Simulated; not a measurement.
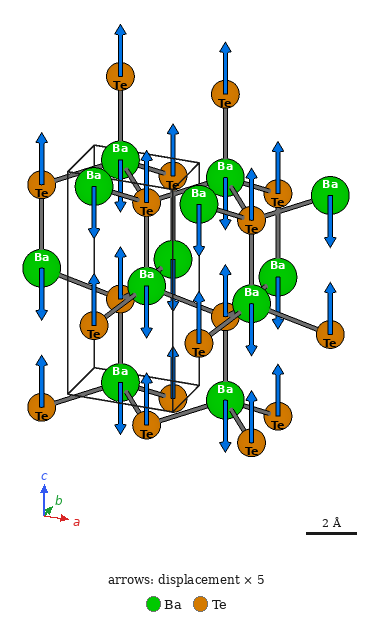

This is a relaxation of crystalline BaTe (built on the wurtzite type). The starting structure is drawn; blue arrows show the displacements (the part carried along by the change of the cell is left out), magnified 5 times.

A ball-and-stick model of the cell of the calculation, repeated 2 × 1 × 1 with one cell outlined, seen slightly off an axis.

Level of theory: DFT, PBEsol, plane waves, PAW.

The input:
```yaml
crystal:
  lattice:
    - [5.586632906, 0.0, 0.0]
    - [-2.793316453, 4.8381660182, 0.0]
    - [0.0, 0.0, 9.1229715355]
  atoms:
    - { symbol: Ba, position: [0.3333333333, 0.6666666667, 0.0] }
    - { symbol: Ba, position: [0.6666666667, 0.3333333333, 0.5] }
    - { symbol: Te, position: [0.3333333333, 0.6666666667, 0.375] }
    - { symbol: Te, position: [0.6666666667, 0.3333333333, 0.875] }
kpoints:
  mp_grid: { grid: [6, 6, 2] }
hamiltonian:
  xc: pbesol
scf:
  occupations: { method: fermi_dirac, width: 0.03 }
relax:
  f_tol: 0.01
  cell: {}
  max_steps: 120
```

Launched with:
```bash
dft run input.yaml --threads 2 --pin off --max-ram 2211MiB --backend cpu --events-out ev --progress --plain --runs-dir out
```

### What happened in the run?

The largest moves relative to the cell, 0.43 Å, are those of Ba1, Ba2, Te3 and Te4. Te4 goes along +c. By element the largest moves are Te 0.43 Å, Ba 0.43 Å. The drawn cell changes as follows: a = b 5.587 → 5.869 Å (+5.0 %), c 9.123 → 6.944 Å (−23.9 %); the volume changes by −16.0 %. Near-neighbour distances that change, for instance: Ba1–Te3 5.702 → 3.472 Å, Ba1–Te3 (another image) 3.421 → 3.472 Å, Ba1–Te4 3.421 → 3.388 Å. New near contacts form: Ba1–Te3 (5.70 → 3.47 Å), Ba2–Te4 (5.70 → 3.47 Å). Bond angles that change, for instance: Te3–Ba1–Te4 109.5° → 90.0°, Ba1–Te3–Ba2 109.5° → 90.0°, Te4–Ba1–Te4 109.5° → 120.0°. The space group (tolerance 0.01 Å) goes from P6_3mc (No. 186) to P6_3/mmc (No. 194). Over 8 accepted moves (9 points after the start) the energy falls by 160 meV per atom. The largest force component goes from 0.052 to 0.00028 eV/Å. The pressure goes from −1.33 to 0.00 GPa. At 1 point the geometry stayed and the basis and grid were re-selected for the new cell (energy shift of 0.1 meV per atom at most each time). Cost: 39 s on 2 threads of Arm Neoverse V2, on a shared host, peak memory 0.47 GiB.
